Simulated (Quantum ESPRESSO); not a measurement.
## Projected density-of-states run of PtS (part 3 of 4)

PtS (Fm-3m, 4 atoms in the cell); Kohn-Sham DFT of a periodic cell, PBE, DFT+U, JTH 2.0 PBE, spin-polarised (Quantum ESPRESSO 7.5); cutoff 489.81 eV, 3×3×3 k-mesh, Gaussian smearing of 0.05 eV, collinear spins. The structure was built on a prototype by a generator; it need not be a known phase.

Geometry of the input (Å; fractional positions):
```
2.6676  5.3351  2.6676
2.6676  0.0000  2.6676
2.6676  0.0000  -2.6676
Pt 0.5000  0.5000  -0.0000
S  0.0000  0.0000  0.0000
Pt -0.0000  0.5000  0.5000
S  0.5000  -0.0000  0.5000
```

Log, continued:
```
     total magnetization       =     0.05 Bohr mag/cell
     absolute magnetization    =     0.05 Bohr mag/cell

     iteration # 53     ecut=    36.00 Ry     beta= 0.30
     Davidson diagonalization with overlap
     ethr =  3.56E-09,  avg # of iterations =  1.5

     negative rho (up, down):  5.553E-02 5.537E-02

     Magnetic moment per site  (integrated on atomic sphere of radius R)
     atom   1 (R=0.168)  charge=  7.7149  magn=  0.0144
     atom   2 (R=0.168)  charge=  4.5641  magn=  0.0060
     atom   3 (R=0.168)  charge=  7.7151  magn=  0.0148
     atom   4 (R=0.168)  charge=  4.5640  magn=  0.0061

     End of self-consistent calculation

     =================== HUBBARD OCCUPATIONS ===================
     ------------------------ ATOM    1 ------------------------
     Tr[ns(  1)] (up, down, total) =   4.20517  4.19110  8.39627
     Atomic magnetic moment for atom   1 =   0.01408
     SPIN  1
     eigenvalues:
       0.704  0.717  0.926  0.926  0.933
     eigenvectors (columns):
       0.890  0.456  0.000  0.000  0.000
      -0.000  0.000  0.000 -0.000  1.000
      -0.000  0.000  1.000 -0.021 -0.000
      -0.456  0.890 -0.000  0.000 -0.000
      -0.000 -0.000  0.021  1.000  0.000
     occupation matrix ns (before diag.):
       0.706  0.000  0.000  0.005  0.000
       0.000  0.933 -0.000 -0.000  0.000
       0.000 -0.000  0.926 -0.000 -0.000
       0.005 -0.000 -0.000  0.714  0.000
       0.000  0.000 -0.000  0.000  0.926
     SPIN  2
     eigenvalues:
       0.698  0.708  0.926  0.926  0.933
     eigenvectors (columns):
      -0.852  0.524 -0.000  0.000 -0.000
      -0.000 -0.000  0.001 -0.000  1.000
      -0.000 -0.000  0.104 -0.995 -0.000
       0.524  0.852  0.000 -0.000  0.000
      -0.000  0.000  0.995  0.104 -0.001
     occupation matrix ns (before diag.):
       0.701 -0.000 -0.000  0.005 -0.000
      -0.000  0.933 -0.000  0.000 -0.000
      -0.000 -0.000  0.926  0.000 -0.000
       0.005  0.000  0.000  0.705  0.000
      -0.000 -0.000 -0.000  0.000  0.926
     ------------------------ ATOM    3 ------------------------
     Tr[ns(  3)] (up, down, total) =   4.20544  4.19097  8.39641
     Atomic magnetic moment for atom   3 =   0.01447
     SPIN  1
     eigenvalues:
       0.704  0.717  0.926  0.926  0.933
     eigenvectors (columns):
       0.890 -0.457 -0.000  0.000 -0.000
       0.000 -0.000  0.000  0.000  1.000
      -0.000  0.000 -0.994  0.110  0.000
      -0.457 -0.890  0.000  0.000 -0.000
      -0.000  0.000  0.110  0.994 -0.000
     occupation matrix ns (before diag.):
       0.707 -0.000  0.000  0.005  0.000
      -0.000  0.933  0.000 -0.000 -0.000
       0.000  0.000  0.926 -0.000  0.000
       0.005 -0.000 -0.000  0.714  0.000
       0.000 -0.000  0.000  0.000  0.926
     SPIN  2
     eigenvalues:
       0.697  0.708  0.926  0.926  0.933
     eigenvectors (columns):
      -0.851 -0.525 -0.000 -0.000 -0.000
       0.000 -0.000  0.000  0.000 -1.000
       0.000 -0.000  0.013 -1.000 -0.000
       0.525 -0.851 -0.000  0.000  0.000
      -0.000 -0.000  1.000  0.013  0.000
     occupation matrix ns (before diag.):
       0.700  0.000  0.000  0.005 -0.000
       0.000  0.933  0.000 -0.000 -0.000
       0.000  0.000  0.926 -0.000 -0.000
       0.005 -0.000 -0.000  0.705 -0.000
      -0.000 -0.000 -0.000 -0.000  0.926

     Number of occupied Hubbard levels =   16.7927

 ------ SPIN UP ------------

          k = 0.0000 0.0000 0.0000 (  1875 PWs)   bands (ev):

    -4.4487  -3.4731   4.8360   5.1297   6.0524   6.0905   6.0915   6.7567
     6.7836   6.7838   6.7870   7.2064   7.3548   7.3559   7.9999   8.0000
     8.0189   8.6409  10.2784  10.8542  18.4846  19.9451  20.6978  20.7172
    20.7177  21.0244  22.5362

          k = 0.4082 0.0000-0.4082 (  1870 PWs)   bands (ev):

    -3.8416  -3.2666   3.8939   4.3732   4.8773   5.0028   5.1368   5.3173
     6.3440   6.7998   6.8542   6.8651   7.8734   7.9082   8.3416   8.3703
    10.4207  10.8666  13.4636  14.0884  16.8626  17.0891  17.9250  18.0574
    18.4689  18.9170  20.8085

          k = 0.4082-0.4082 0.4082 (  1862 PWs)   bands (ev):

    -3.5877  -3.2757   3.3671   3.6929   4.6743   4.8820   4.9283   4.9409
     6.6864   6.7134   6.7190   7.0290   7.3563   7.5060  10.6030  10.6124
    10.8567  10.8640  13.9494  14.0965  15.4081  16.8071  17.5593  17.5602
    17.7809  18.3328  21.9889

          k = 0.8165-0.4082 0.0000 (  1872 PWs)   bands (ev):

    -3.4100  -3.2638   3.8819   3.9112   4.8616   4.9923   5.0212   5.0913
     6.5514   6.8338   6.8440   7.2125   7.8533   8.0542   8.0838   8.3549
    10.4122  10.5506  13.4677  13.5571  16.5789  16.8721  17.7372  18.0494
    18.9243  19.3816  21.2043

          k =-0.0000-0.4082 0.8165 (  1872 PWs)   bands (ev):

    -3.4098  -3.2643   3.8815   3.9105   4.8618   4.9961   5.0231   5.0918
     6.5518   6.8325   6.8445   7.2104   7.8538   8.0543   8.0789   8.3495
    10.4157  10.5547  13.4674  13.5569  16.5789  16.8718  17.7375  18.0495
    18.9244  19.3815  21.2043

          k = 0.0000 0.4082 0.0000 (  1855 PWs)   bands (ev):

    -4.1326  -3.6050   4.1522   4.9557   5.3563   5.8184   5.9419   5.9427
     6.1297   6.1304   6.8657   7.0666   8.0195   8.0201   8.2292   8.2295
     8.6722   9.1912  12.0652  13.2651  18.3306  18.4343  18.6064  19.2257
    19.7773  19.7780  20.2749

          k = 0.4082 0.4082-0.4082 (  1862 PWs)   bands (ev):

    -3.5877  -3.2757   3.3670   3.6928   4.6742   4.8821   4.9280   4.9409
     6.6867   6.7135   6.7192   7.0290   7.3563   7.5059  10.6029  10.6125
    10.8566  10.8640  13.9495  14.0965  15.4080  16.8071  17.5593  17.5603
    17.7808  18.3328  21.9906

          k =-0.4082 0.4082 0.4082 (  1862 PWs)   bands (ev):

    -3.5877  -3.2757   3.3670   3.6928   4.6742   4.8822   4.9280   4.9409
     6.6866   6.7135   6.7193   7.0289   7.3563   7.5060  10.6029  10.6125
    10.8566  10.8640  13.9495  14.0965  15.4081  16.8071  17.5593  17.5603
    17.7809  18.3328  21.9895

          k = 0.4082-0.0000 0.4082 (  1870 PWs)   bands (ev):

    -3.8416  -3.2666   3.8942   4.3735   4.8773   5.0027   5.1368   5.3174
     6.3440   6.7996   6.8538   6.8650   7.8734   7.9084   8.3417   8.3704
    10.4206  10.8665  13.4637  14.0884  16.8625  17.0890  17.9250  18.0574
    18.4690  18.9170  20.8086

          k = 0.8165-0.0000 0.0000 (  1864 PWs)   bands (ev):

    -3.6017  -3.3326   4.1424   4.8233   4.8979   5.0504   5.3949   6.1062
     6.1371   7.0466   7.2042   7.3292   7.3887   8.0019   8.0307   8.1339
     8.5381   9.2033  12.0588  12.7896  17.9489  18.4228  18.6194  18.6681
    19.1137  20.2633  20.2763

          k =-0.0000-0.0000 0.8165 (  1864 PWs)   bands (ev):

    -3.6013  -3.3336   4.1441   4.8234   4.9008   5.0499   5.3959   6.1062
     6.1365   7.0391   7.2039   7.3292   7.3898   8.0019   8.0302   8.1349
     8.5350   9.2074  12.0596  12.7902  17.9486  18.4228  18.6198  18.6680
    19.1136  20.2633  20.2760

          k =-0.4082 0.8165-0.4082 (  1862 PWs)   bands (ev):

    -3.5877  -3.2757   3.3671   3.6929   4.6744   4.8822   4.9282   4.9407
     6.6865   6.7136   6.7189   7.0288   7.3564   7.5059  10.6030  10.6125
    10.8566  10.8639  13.9495  14.0965  15.4080  16.8072  17.5593  17.5602
    17.7808  18.3328  21.9894

          k =-0.0000 0.8165-0.8165 (  1872 PWs)   bands (ev):

    -3.4098  -3.2643   3.8815   3.9105   4.8618   4.9961   5.0231   5.0919
     6.5518   6.8324   6.8446   7.2107   7.8538   8.0543   8.0788   8.3495
    10.4158  10.5546  13.4674  13.5570  16.5789  16.8718  17.7375  18.0495
    18.9244  19.3815  21.2043

          k =-0.8165 0.8165 0.0000 (  1872 PWs)   bands (ev):

    -3.4100  -3.2638   3.8818   3.9113   4.8616   4.9923   5.0211   5.0913
     6.5514   6.8335   6.8440   7.2128   7.8534   8.0542   8.0837   8.3549
    10.4122  10.5506  13.4677  13.5571  16.5791  16.8720  17.7372  18.0494
    18.9243  19.3815  21.2043

 ------ SPIN DOWN ----------

          k = 0.0000 0.0000 0.0000 (  1875 PWs)   bands (ev):

    -4.4417  -3.4599   4.8416   5.1347   6.0580   6.0961   6.0966   6.7900
     6.7904   6.8065   6.8238   7.2448   7.3608   7.3614   8.0070   8.0075
     8.0269   8.6835  10.2850  10.8590  18.4892  19.9489  20.7035  20.7229
    20.7230  21.0245  22.5396

          k = 0.4082 0.0000-0.4082 (  1870 PWs)   bands (ev):

    -3.8341  -3.2559   3.9028   4.3864   4.8829   5.0253   5.1608   5.3229
     6.3494   6.8078   6.8706   6.8732   7.8798   7.9378   8.3778   8.3822
    10.4437  10.8886  13.4708  14.0950  16.8675  17.0944  17.9287  18.0615
    18.4744  18.9223  20.8140

          k = 0.4082-0.4082 0.4082 (  1862 PWs)   bands (ev):

    -3.5802  -3.2667   3.3722   3.6983   4.6959   4.9025   4.9546   4.9612
     6.6983   6.7235   6.7306   7.0380   7.3623   7.5119  10.6312  10.6345
    10.8828  10.8858  13.9534  14.1018  15.4135  16.8128  17.5642  17.5659
    17.7861  18.3380  21.9959

          k = 0.8165-0.4082 0.0000 (  1872 PWs)   bands (ev):

    -3.4009  -3.2541   3.8912   3.9190   4.8669   5.0237   5.0504   5.0966
     6.5574   6.8408   6.8498   7.2236   7.8597   8.0605   8.1080   8.3825
    10.4435  10.5817  13.4743  13.5647  16.5839  16.8768  17.7413  18.0535
    18.9306  19.3873  21.2100

          k =-0.0000-0.4082 0.8165 (  1872 PWs)   bands (ev):

    -3.4009  -3.2538   3.8909   3.9190   4.8671   5.0209   5.0489   5.0971
     6.5572   6.8406   6.8505   7.2238   7.8597   8.0611   8.1121   8.3871
    10.4406  10.5782  13.4744  13.5645  16.5837  16.8767  17.7414  18.0535
    18.9301  19.3873  21.2098

          k = 0.0000 0.4082 0.0000 (  1855 PWs)   bands (ev):

    -4.1252  -3.5953   4.1688   4.9817   5.3614   5.8239   5.9476   5.9481
     6.1357   6.1361   6.9035   7.1055   8.0260   8.0266   8.2361   8.2367
     8.6998   9.2237  12.0754  13.2753  18.3367  18.4393  18.6108  19.2296
    19.7822  19.7831  20.2796

          k = 0.4082 0.4082-0.4082 (  1862 PWs)   bands (ev):

    -3.5802  -3.2667   3.3723   3.6983   4.6962   4.9023   4.9548   4.9614
     6.6978   6.7230   6.7304   7.0380   7.3625   7.5120  10.6312  10.6346
    10.8829  10.8860  13.9535  14.1018  15.4135  16.8128  17.5642  17.5659
    17.7860  18.3380  21.9957

          k =-0.4082 0.4082 0.4082 (  1862 PWs)   bands (ev):

    -3.5802  -3.2667   3.3725   3.6981   4.6961   4.9024   4.9549   4.9613
     6.6983   6.7232   6.7300   7.0379   7.3621   7.5123  10.6311  10.6346
    10.8830  10.8859  13.9534  14.1019  15.4135  16.8127  17.5642  17.5659
    17.7860  18.3380  21.9962

          k = 0.4082-0.0000 0.4082 (  1870 PWs)   bands (ev):

    -3.8340  -3.2559   3.9026   4.3862   4.8828   5.0254   5.1608   5.3227
     6.3496   6.8081   6.8708   6.8739   7.8797   7.9374   8.3778   8.3821
    10.4437  10.8886  13.4707  14.0949  16.8675  17.0944  17.9287  18.0615
    18.4743  18.9223  20.8141

          k = 0.8165-0.0000 0.0000 (  1864 PWs)   bands (ev):

    -3.5921  -3.3218   4.1578   4.8285   4.9192   5.0555   5.4001   6.1121
     6.1431   7.0892   7.2107   7.3352   7.3947   8.0084   8.0375   8.1757
     8.5638   9.2340  12.0683  12.7995  17.9530  18.4275  18.6237  18.6722
    19.1192  20.2679  20.2807

          k =-0.0000-0.0000 0.8165 (  1864 PWs)   bands (ev):

    -3.5923  -3.3213   4.1561   4.8288   4.9166   5.0553   5.4005   6.1123
     6.1428   7.0948   7.2105   7.3353   7.3953   8.0087   8.0373   8.1749
     8.5670   9.2312  12.0672  12.7987  17.9529  18.4272  18.6239  18.6722
    19.1187  20.2680  20.2807

          k =-0.4082 0.8165-0.4082 (  1862 PWs)   bands (ev):

    -3.5802  -3.2668   3.3724   3.6981   4.6958   4.9023   4.9548   4.9614
     6.6985   6.7232   6.7305   7.0383   7.3621   7.5120  10.6310  10.6345
    10.8831  10.8858  13.9534  14.1019  15.4134  16.8127  17.5643  17.5660
    17.7860  18.3380  21.9958

          k =-0.0000 0.8165-0.8165 (  1872 PWs)   bands (ev):

    -3.4009  -3.2538   3.8908   3.9191   4.8672   5.0208   5.0490   5.0969
     6.5577   6.8407   6.8499   7.2238   7.8602   8.0608   8.1122   8.3871
    10.4405  10.5783  13.4744  13.5645  16.5838  16.8768  17.7414  18.0536
    18.9300  19.3872  21.2100

          k =-0.8165 0.8165 0.0000 (  1872 PWs)   bands (ev):

    -3.4009  -3.2541   3.8912   3.9189   4.8668   5.0237   5.0505   5.0967
     6.5571   6.8410   6.8501   7.2232   7.8595   8.0607   8.1083   8.3824
    10.4435  10.5817  13.4743  13.5647  16.5839  16.8768  17.7413  18.0535
    18.9306  19.3873  21.2102

     the Fermi energy is    10.3771 ev

!    total energy              =   -1626.79174703 Ry
     total all-electron energy =     -1626.791747 Ry
     estimated scf accuracy    <       0.00000025 Ry
     smearing contrib. (-TS)   =      -0.00033481 Ry
     internal energy E=F+TS    =   -1626.79141223 Ry

     The total energy is F=E-TS. E is the sum of the following terms:
     one-electron contribution =      23.00432812 Ry
     hartree contribution      =      18.44780320 Ry
     xc contribution           =     -31.54017529 Ry
     ewald contribution        =    -149.63663494 Ry
     Hubbard energy            =       0.36108896 Ry
     one-center paw contrib.   =   -1487.42782228 Ry

     total magnetization       =     0.05 Bohr mag/cell
     absolute magnetization    =     0.05 Bohr mag/cell

     convergence has been achieved in  53 iterations

     negative rho (up, down):  5.553E-02 5.537E-02

     Forces acting on atoms (cartesian axes, Ry/au):

     atom    1 type  1   force =     0.00000623    0.00001018   -0.00000810
     atom    2 type  2   force =    -0.00000131    0.00000206    0.00000180
     atom    3 type  3   force =    -0.00000405   -0.00000895    0.00000800
     atom    4 type  4   force =    -0.00000087   -0.00000330   -0.00000170

     Total force =     0.000020     Total SCF correction =     0.000042
     SCF correction compared to forces is large: reduce conv_thr to get better values

=------------------------------------------------------------------------------=
   JOB DONE.
=------------------------------------------------------------------------------=
```

File start.out:
```
[... set-up as in the main run ...]
     Self-consistent Calculation

     iteration #  1     ecut=    36.00 Ry     beta= 0.30
     Davidson diagonalization with overlap
     ethr =  1.00E-02,  avg # of iterations =  4.2

     =================== HUBBARD OCCUPATIONS ===================
     ------------------------ ATOM    1 ------------------------
     Tr[ns(  1)] (up, down, total) =   4.36533  4.07164  8.43697
     Atomic magnetic moment for atom   1 =   0.29369
     SPIN  1
     eigenvalues:
       0.778  0.796  0.929  0.930  0.932
     eigenvectors (columns):
      -0.882 -0.471 -0.015  0.016 -0.013
       0.002 -0.023  0.021  0.233  0.972
      -0.005  0.011  0.744  0.647 -0.170
       0.471 -0.882  0.017 -0.007 -0.020
      -0.027  0.001  0.668 -0.726  0.159
     occupation matrix ns (before diag.):
       0.782 -0.001  0.000  0.007 -0.004
      -0.001  0.932 -0.000 -0.003  0.000
       0.000 -0.000  0.929  0.002 -0.001
       0.007 -0.003  0.002  0.792  0.002
      -0.004  0.000 -0.001  0.002  0.929
     SPIN  2
     eigenvalues:
       0.663  0.683  0.899  0.906  0.921
     eigenvectors (columns):
      -0.829  0.554  0.039  0.056 -0.032
      -0.011  0.041  0.034 -0.026  0.998
      -0.003  0.034  0.588 -0.807 -0.042
       0.556  0.830 -0.021  0.019 -0.026
       0.057 -0.032  0.807  0.587 -0.010
     occupation matrix ns (before diag.):
       0.671 -0.008 -0.005  0.009  0.015
      -0.008  0.921 -0.001 -0.006  0.000
      -0.005 -0.001  0.903 -0.006 -0.003
       0.009 -0.006 -0.006  0.677 -0.002
       0.015  0.000 -0.003 -0.002  0.900
     ------------------------ ATOM    3 ------------------------
     Tr[ns(  3)] (up, down, total) =   4.04599  4.30098  8.34698
     Atomic magnetic moment for atom   3 =  -0.25499
     SPIN  1
     eigenvalues:
       0.652  0.679  0.893  0.900  0.922
     eigenvectors (columns):
       0.910  0.410 -0.054  0.009  0.010
       0.012 -0.000  0.069  0.239 -0.969
       0.050 -0.010  0.884  0.432  0.170
      -0.409  0.912  0.033  0.002 -0.003
      -0.037 -0.001 -0.458  0.869  0.181
     occupation matrix ns (before diag.):
       0.657 -0.003 -0.010  0.010  0.008
      -0.003  0.921 -0.004  0.001 -0.004
      -0.010 -0.004  0.895  0.007  0.004
       0.010  0.001  0.007  0.675 -0.003
       0.008 -0.004  0.004 -0.003  0.899
     SPIN  2
     eigenvalues:
       0.755  0.759  0.928  0.928  0.931
     eigenvectors (columns):
       0.630  0.776  0.034  0.005 -0.016
       0.003 -0.025  0.056 -0.044 -0.997
       0.001 -0.020  0.580 -0.811  0.069
      -0.776  0.630  0.003 -0.016 -0.018
      -0.024 -0.019  0.812  0.583  0.020
     occupation matrix ns (before diag.):
       0.758  0.003  0.003  0.002  0.005
       0.003  0.931 -0.000  0.003 -0.000
       0.003 -0.000  0.928  0.002 -0.000
       0.002  0.003  0.002  0.757 -0.001
       0.005 -0.000 -0.000 -0.001  0.928

     Number of occupied Hubbard levels =   16.7839

     Threshold (ethr) on eigenvalues was too large:
     Diagonalizing with lowered threshold

     Davidson diagonalization with overlap
     ethr =  1.84E-04,  avg # of iterations =  4.5

     negative rho (up, down):  5.623E-02 5.537E-02

     Magnetic moment per site  (integrated on atomic sphere of radius R)
     atom   1 (R=0.168)  charge=  7.6655  magn=  0.3171
     atom   2 (R=0.168)  charge=  4.5943  magn=  0.0748
     atom   3 (R=0.168)  charge=  7.5533  magn= -0.2726
     atom   4 (R=0.168)  charge=  4.5973  magn= -0.0132

[... levels at each k point ...]
     the Fermi energy is    10.0525 ev

!    total energy              =   -1626.74859262 Ry
     total all-electron energy =     -1626.748593 Ry
     estimated scf accuracy    <       0.06772186 Ry
     smearing contrib. (-TS)   =      -0.00035402 Ry
     internal energy E=F+TS    =   -1626.74823861 Ry

     The total energy is F=E-TS. E is the sum of the following terms:
     one-electron contribution =      23.44366960 Ry
     hartree contribution      =      17.82873697 Ry
     xc contribution           =     -31.40247481 Ry
     ewald contribution        =    -149.63663494 Ry
     Hubbard energy            =       0.36796729 Ry
     one-center paw contrib.   =   -1487.34950273 Ry

     total magnetization       =     0.13 Bohr mag/cell
     absolute magnetization    =     0.82 Bohr mag/cell

     convergence has been achieved in   1 iterations

=------------------------------------------------------------------------------=
   JOB DONE.
=------------------------------------------------------------------------------=
```

File occup.txt:
```
 1.0000  0.0000  0.0000  0.0000  0.0000
 0.0000  1.0000  0.0000  0.0000  0.0000
 0.0000  0.0000  1.0000  0.0000  0.0000
 0.0000  0.0000  0.0000  1.0000  0.0000
 0.0000  0.0000  0.0000  0.0000  1.0000
 0.9627 -0.0050 -0.0350  0.1470 -0.1143
-0.0050  0.3672 -0.1684 -0.2948 -0.3421
-0.0350 -0.1684  0.9247  0.0565 -0.1919
 0.1470 -0.2948  0.0565  0.2643  0.2876
-0.1143 -0.3421 -0.1919  0.2876  0.4811
 0.0000  0.0000  0.0000  0.0000  0.0000
 0.0000  0.0000  0.0000  0.0000  0.0000
 0.0000  0.0000  0.0000  0.0000  0.0000
 0.0000  0.0000  0.0000  0.0000  0.0000
 0.0000  0.0000  0.0000  0.0000  0.0000
 0.0000  0.0000  0.0000  0.0000  0.0000
 0.0000  0.0000  0.0000  0.0000  0.0000
 0.0000  0.0000  0.0000  0.0000  0.0000
 0.0000  0.0000  0.0000  0.0000  0.0000
 0.0000  0.0000  0.0000  0.0000  0.0000
 0.1034  0.1972 -0.0104  0.2169 -0.0818
 0.1972  0.8183 -0.3272  0.0495 -0.0156
-0.0104 -0.3272  0.2146  0.2341 -0.0810
 0.2169  0.0495  0.2341  0.8792  0.0434
-0.0818 -0.0156 -0.0810  0.0434  0.9844
 1.0000  0.0000  0.0000  0.0000  0.0000
 0.0000  1.0000  0.0000  0.0000  0.0000
 0.0000  0.0000  1.0000  0.0000  0.0000
 0.0000  0.0000  0.0000  1.0000  0.0000
 0.0000  0.0000  0.0000  0.0000  1.0000
 0.0000  0.0000  0.0000  0.0000  0.0000
 0.0000  0.0000  0.0000  0.0000  0.0000
 0.0000  0.0000  0.0000  0.0000  0.0000
 0.0000  0.0000  0.0000  0.0000  0.0000
 0.0000  0.0000  0.0000  0.0000  0.0000
 0.0000  0.0000  0.0000  0.0000  0.0000
 0.0000  0.0000  0.0000  0.0000  0.0000
 0.0000  0.0000  0.0000  0.0000  0.0000
 0.0000  0.0000  0.0000  0.0000  0.0000
 0.0000  0.0000  0.0000  0.0000  0.0000
```

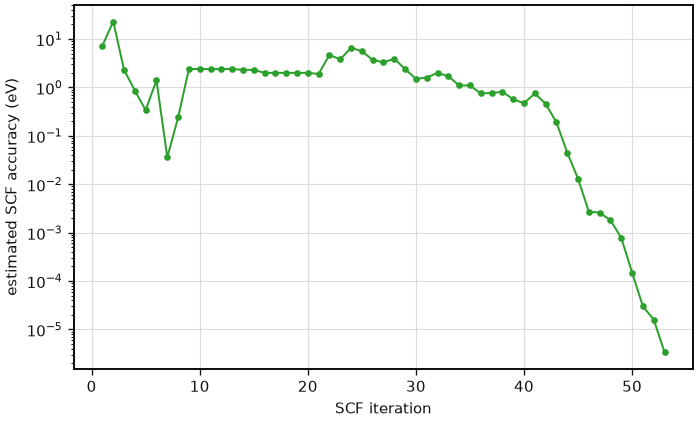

**Figure 1.** Convergence of the self-consistent field: estimated SCF accuracy against the iteration. The field takes 53 iterations in all.

The Quantum ESPRESSO run behind this (4 atoms in its input) took 6 min of wall time on one thread of Arm Neoverse V2. The host was shared with other jobs.
